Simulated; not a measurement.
**Geometry relaxation of Mg**

The run: geometry relaxation of Mg (I4₁/amd, 2 atoms in the cell). Method and program: DFT, PBE, all-electron LAPW, scalar-relativistic, no spin polarisation.

It belongs to a series of runs on one base structure; here: beta_tin relaxed under pressure, LAPW.

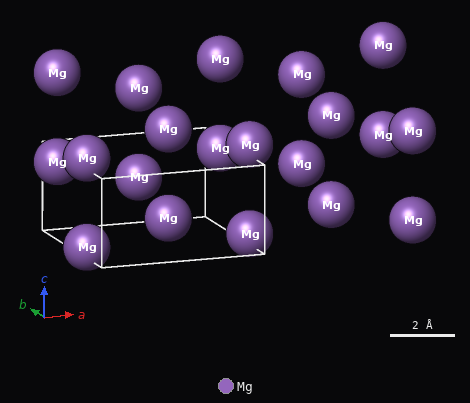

Fig. 1: The structure as given in the input (spheres-only view of the cell 2 times as large as that of the calculation, set on its symmetry axes, repeated 2 × 1 × 2, seen slightly off an axis). An atom can appear more than once, as a periodic image.

## Summary

| quantity | value |
| --- | --- |
| outcome | converged |
| space group (tolerance 0.01 Å) | I4₁/amd (141) |
| electrons in bands | 20 |
| free energy | −10902.1298 eV |
| Fermi energy | 5.776 eV |
| pressure | 5.70 GPa |
| final volume | 43.80 Å³ |
| largest force (length of the vector) at the end | under 0.001 eV/Å |
| final cell | a = 4.148 Å, b = 4.148 Å, c = 4.148 Å, α = 97.02°, β = 97.02°, γ = 139.06° |
| hardware | 1 thread of AMD EPYC (Zen 5), 32 GiB of memory available, shared host |
| wall time | 15 s |
| peak memory | 0.54 GiB |

## Remarks

The cell was relaxed to the target pressure of the input; what is minimised is then the enthalpy E + pV.

## The input
```yaml
crystal:
  lattice:
    - [-2.7475828346, 2.7475828346, 1.4511527871]
    - [2.7475828346, -2.7475828346, 1.4511527871]
    - [2.7475828346, 2.7475828346, -1.4511527871]
  atoms:
    - { symbol: Mg, position: [-0.375, -0.125, -0.25] }
    - { symbol: Mg, position: [0.375, 0.125, 0.25] }
kpoints:
  mp_grid: { grid: [15, 15, 15] }
scf:
  occupations: { method: fermi_dirac, width: 0.08 }
hamiltonian:
  xc: pbe
  pseudopotentials: { kind: all_electron, lapw: { basis_error: 0.0005 } }
output:
  forces: true
  stress: true
  eigenvalues: true
relax:
  f_tol: 0.005
  max_steps: 12
  cell: { p_target: 5.7, stress_tol: 0.03 }
```

Launch command:
```bash
dft run input.yaml --threads 1 --pin off --max-ram 3584MiB --backend cpu --events-out ev --progress --plain --runs-dir out
```

## The program's output
```
The last accepted step is kept in [file] (removed where the run ends without a failure and the disk answers)
LAPW: plane waves up to 6.844 Å⁻¹, error target 5.0e-4 eV per atom; small_component_spin mean_spin; Mg in spheres of 1.378 Å, 10 of its electrons in bands, Dirac shells [] (how accurate: hamiltonian.pseudopotentials.lapw.basis_error, Limitations)
Engine: dft, x86_64-unknown-linux-gnu
Pseudopotentials: kind: all_electron
Pseudopotential: Mg, LAPW, valence charge 10, lapw/all_electron/scalar/gaussian/Mg, Koelling and Harmon's equation, gaussian nucleus
Functional definition: PBE
  parameter kappa = 0.804
  parameter beta = 0.06672455060314922
  exchange = pbe_x(kappa = kappa, mu = beta*pi^2/3)
  correlation = pbe_c(beta = beta)
Crystal: 2 atoms, lattice volume = 43.820 Å³
Basis set: ecut = 178.46091118638034 eV, 243 PW (Γ), FFT grids on a1+a2, a2, a3, exchange–correlation at level 2
Bands: 14, of which v1, the nominal top of the filled ones, is band 10 counted from 1 (9 counted from 0)
Symmetry: 16 space group operations
Space group: I41/amd (ITA 141), of the structure as read, at distance tolerance 3.5e-5 Å
k-points: 288 of 3375
Non-local potential: Mg, projectors of the file, none
Initial density: superposition of atomic densities (chi_scale 0.1, normalization cell)
Initial wavefunctions: plane waves of lowest kinetic energy (no species holds an atomic orbital)
Functional: x = pbe(κ = 0.804, μ = 0.2195149727645171), c = pbe(β = 0.06672455060314922)
iter 1 solved again at ethr=2.94e-4 eV; its pass at ethr=1.00e-1 eV (dr2=5.89e-2 eV) is discarded
SCF iter   1: F=—  HF=-10902.155197 eV  |F-HF|=—  |Δ(HF+E_count)|=         —  Δρ=1.03e-2  dr2=5.92e-2  ethr=2.94e-4  ⟨swp⟩=2.9  Hψ=29278  notcnv=0
preconditioner: auto → none  [metal: Δε(μ)=0.005 eV  Ē_g=6.929 eV  σ=0.080 eV  W_gap=0.02  n_scr=8 (ndim 8)  ℏωp=11.2 eV  f_vac=0.000  D(μ)=0.90/eV (n_scr^D=4)  sad-step TF]
SCF iter   2: F=—  HF=-10902.139187 eV  |F-HF|=—  |Δ(HF+E_count)|=   1.60e-2  Δρ=7.09e-3  dr2=3.00e-2  ethr=2.94e-4  ⟨swp⟩=2.0  Hψ=10529  notcnv=0  defer=1
iter 3 solved again at ethr=2.53e-6 eV; its pass at ethr=1.50e-4 eV (dr2=5.07e-4 eV) is discarded
SCF iter   3: F=—  HF=-10902.130298 eV  |F-HF|=—  |Δ(HF+E_count)|=   8.89e-3  Δρ=8.58e-4  dr2=5.00e-4  ethr=2.53e-6  ⟨swp⟩=2.0  Hψ=18746  notcnv=0
SCF iter   4: F=—  HF=-10902.130393 eV  |F-HF|=—  |Δ(HF+E_count)|=   9.53e-5  Δρ=4.13e-5  dr2=9.85e-7  ethr=2.50e-6  ⟨swp⟩=2.0  Hψ=10531  notcnv=0
SCF iter   5: F=-10902.130358 eV  HF=-10902.130358 eV  |F-HF|=4.76e-8  |Δ(HF+E_count)|=   3.49e-5  Δρ=9.67e-6  dr2=2.88e-8  ethr=4.93e-9  ⟨swp⟩=3.0  Hψ=11212  notcnv=0
SCF 1 converged in 5 iterations: F = -10902.130358 eV  dr2 = 2.88e-8
relax step   1: F+E_penalty+E_count = -10902.13035807 eV  Δ(F+E_penalty+E_count) = +0.000e0 eV  max|allowed force component| = 1.626e-19 eV/Å  Δτ_max = 0.0000 Å  P = +5.684 GPa  Ω = 43.820 Å³  (5 SCF iters, accepted)
Crystal: 2 atoms, lattice volume = 43.803 Å³
Basis set: ecut = 178.50716701763113 eV, 243 PW (Γ), FFT grids on a1+a2, a2, a3, exchange–correlation at level 2
Initial density: handed on by an earlier stage of this run
Initial wavefunctions: those handed on with the density
iter 1 solved again at ethr=4.59e-10 eV; its pass at ethr=1.00e-1 eV (dr2=9.19e-8 eV) is discarded
SCF iter   1: F=—  HF=-10902.129755 eV  |F-HF|=—  |Δ(HF+E_count)|=         —  Δρ=2.05e-5  dr2=2.61e-7  ethr=4.59e-10  ⟨swp⟩=5.5  Hψ=25637  notcnv=0
preconditioner: auto → none  [metal: Δε(μ)=0.013 eV  Ē_g=6.920 eV  σ=0.080 eV  W_gap=0.04  n_scr=8 (ndim 8)  ℏωp=11.2 eV  f_vac=0.000  D(μ)=0.90/eV (n_scr^D=4)]
SCF iter   2: F=-10902.129755 eV  HF=-10902.129755 eV  |F-HF|=4.89e-9  |Δ(HF+E_count)|=   1.03e-8  Δρ=9.33e-6  dr2=5.17e-8  ethr=4.59e-10  ⟨swp⟩=2.0  Hψ=10531  notcnv=0
SCF 2 converged in 2 iterations: F = -10902.129755 eV  dr2 = 5.17e-8
relax step   2: F+E_penalty+E_count = -10902.12975538 eV  Δ(F+E_penalty+E_count) = +6.027e-4 eV  max|allowed force component| = 1.084e-19 eV/Å  Δτ_max = 0.0000 Å  P = +5.705 GPa  Ω = 43.803 Å³  (2 SCF iters, accepted)
iter 1 solved again at ethr=2.58e-10 eV; its pass at ethr=1.00e-1 eV (dr2=5.16e-8 eV) is discarded
SCF iter   1: F=—  HF=-10902.129755 eV  |F-HF|=—  |Δ(HF+E_count)|=         —  Δρ=9.31e-6  dr2=5.15e-8  ethr=2.58e-10  ⟨swp⟩=2.1  Hψ=19376  notcnv=0  reapply=1
SCF iter   2: F=-10902.129755 eV  HF=-10902.129755 eV  |F-HF|=2.39e-9  |Δ(HF+E_count)|=   5.62e-9  Δρ=4.31e-6  dr2=1.05e-8  ethr=2.58e-10  ⟨swp⟩=2.0  Hψ=10531  notcnv=0
SCF 3 converged in 2 iterations: F = -10902.129755 eV  dr2 = 1.05e-8
relax step   3: F+E_penalty+E_count = -10902.12975544 eV  Δ(F+E_penalty+E_count) = -5.982e-8 eV  max|allowed force component| = 1.084e-19 eV/Å  Δτ_max = 0.0000 Å  P = +5.705 GPa  Ω = 43.803 Å³  stress off target by 7.09e-3 GPa  SCF on the basis re-selected at this cell (its energy is not comparable with the rows above)  (2 SCF iters)
```

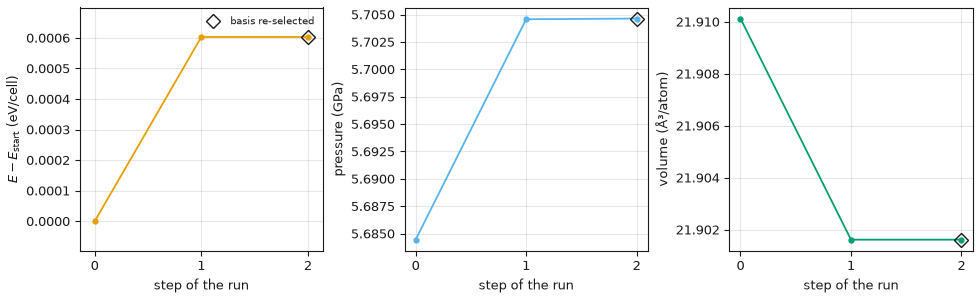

Fig. 2: Progress of the relaxation, step by step (the first geometry is step 0 here and step 1 in the log). No atom moves by more than 0.005 Å relative to the cell. The space group stays I4_1/amd (No. 141). The energy rises by 0.6 meV per cell of the calculation in 1 geometry step. All forces vanish by symmetry, so only the cell relaxes. Pressure: 5.68 GPa at the start and 5.70 GPa at the end. A last SCF at the same geometry on a re-selected plane-wave basis shifts the energy by next to nothing (0.0 meV per cell of the calculation). (Atoms are counted from 1 in the order of the input.)

```
basis re-selected at this cell: Δ(F+E_penalty+E_count) = -5.982e-8 eV, ΔP = +0.000 GPa vs the last step (what re-selecting the basis moved, after the strain that the cell walked since its last selection, with what the two solves' SCF thresholds leave and, on support functions, any second-order correction that the steps lacked; it is no measure of the basis error at this ecutwfc). This SCF's stress stands 7.09e-3 GPa from its target on what of the cell is left free (relax.cell.stress_tol is 3.00e-2 GPa) and its largest allowed force component is 1.08e-19 eV/Å (relax.f_tol is 5.00e-3 eV/Å): within both
SCF converged after 2 iterations
Free energy (F): -10902.129755 eV
Harris-Foulkes:  -10902.129755 eV  (|F-HF|=2.39e-9)
Internal energy: -10902.111268 eV  (E = F + TS)
E sigma→0 (E₀):  -10902.120511 eV
Entropy (-TS):   -0.018488 eV (-9.244 meV/atom)
Fermi energy:    5.776355 eV
--- Per-component energies (eV) ---
  E_band       = -713.516498
  E_kinetic    = 10921.489380
  E_xc         = -895.747714
  E_electrostatic = -20927.852933  (all electrons and nuclei)
  E_smearing   = -0.018488  (= −TS)
  E_closure    = 0.000000  (closes the sum)
  E_atoms      = -10899.778860  (free atoms, spherical and without spin; not in F)
  Σ components = -10902.129755   (vs F -10902.129755, Δ=0.00e0)
  Basis errors (estimates in eV, not in F): energy 1.8e-4 per atom: plane waves 1.7e-4 (9.4e-5 summed), levels above the bands 2.1e-27, relativity 1.1e-9, radial functions 1.1e-5, core shells 2.7e-13; eigenvalues (radial functions only) 5.4e-7; not estimated: angular momenta, meshes, grids; target (lapw.basis_error) 5.0e-4; muffin-tin radii Mg 1.378 Å
--- Forces (eV/Å), atoms counted from 1 ---
  atom   1  Mg     0.00000000     0.00000000     0.00000000
  atom   2  Mg    -0.00000000    -0.00000000     0.00000000
  max |Σ_I F_I| component: 0.00e0 eV/Å
--- Stress (GPa, compression-positive) ---
        5.707092      -0.000000      -0.000000
       -0.000000       5.707092      -0.000000
       -0.000000      -0.000000       5.699716
  P = ⅓ Tr σ = 5.7046 GPa (57.046 kbar)
--- Band table (eV; the first three rows and the last of 288) ---
  k-point 0: bands = ["-70.2742", "-70.2640", "-37.0576", "-37.0576", "-37.0066", "-37.0066", "-36.9936", "-36.9929", "-1.3681", "7.6385", "7.6385", "8.5099", "9.1325", "15.2305"]
  k-point 1: bands = ["-70.2741", "-70.2641", "-37.0571", "-37.0571", "-37.0075", "-37.0072", "-36.9933", "-36.9928", "-1.3235", "6.8911", "7.6765", "8.8013", "9.6968", "14.7975"]
  k-point 2: bands = ["-70.2738", "-70.2645", "-37.0556", "-37.0556", "-37.0097", "-37.0090", "-36.9927", "-36.9927", "-1.1900", "5.8403", "7.7905", "8.9815", "10.8891", "13.9637"]
  k-point 287: bands = ["-70.2691", "-70.2690", "-37.0647", "-37.0642", "-37.0023", "-37.0015", "-36.9934", "-36.9932", "2.8915", "3.4797", "3.5774", "4.1614", "15.1537", "15.1684"]
--- Relaxed structure (2 steps of the walk, 2 accepted, 1 SCFs on fresh bases) ---
  F+E_penalty+E_count = -10902.12975544 eV   max|allowed force component| = 1.084e-19 eV/Å   (the final SCF, on the basis selected at the relaxed cell)
  cell:  # Å, volume = 43.8032 Å³
    - [-2.7476815864640756, 2.7476815864640756, 1.4504845100759909]
    - [2.7476815864640756, -2.7476815864640756, 1.4504845100759909]
    - [2.7476815864640756, 2.7476815864640756, -1.4504845100759909]
  atoms:
    - { symbol: Mg, position: [-0.375, -0.12499999999999999, -0.24999999999999997] }
    - { symbol: Mg, position: [0.375, 0.12499999999999999, 0.24999999999999997] }
```

## Trajectory as extended XYZ (Å, eV, eV/Å), 3 frames, from step=1 to step=3
```
2
Lattice="-2.7476 2.7476 1.4512 2.7476 -2.7476 1.4512 2.7476 2.7476 -1.4512" Properties=species:S:1:pos:R:3:forces:R:3 step=1 energy=-10902.13036 pressure_GPa=5.68
Mg    0.0000   -1.3738   -0.3628    0.0000   0.0000   0.0000
Mg    0.0000    1.3738    0.3628    0.0000   0.0000   0.0000
2
Lattice="-2.7477 2.7477 1.4505 2.7477 -2.7477 1.4505 2.7477 2.7477 -1.4505" Properties=species:S:1:pos:R:3:forces:R:3 step=2 energy=-10902.12975 pressure_GPa=5.70
Mg    0.0000   -1.3738   -0.3626    0.0000   0.0000   0.0000
Mg    0.0000    1.3738    0.3626    0.0000   0.0000   0.0000
2
Lattice="-2.7477 2.7477 1.4505 2.7477 -2.7477 1.4505 2.7477 2.7477 -1.4505" Properties=species:S:1:pos:R:3:forces:R:3 step=3 energy=-10902.12975 pressure_GPa=5.70
Mg    0.0000   -1.3738   -0.3626    0.0000   0.0000   0.0000
Mg    0.0000    1.3738    0.3626    0.0000   0.0000   0.0000
```
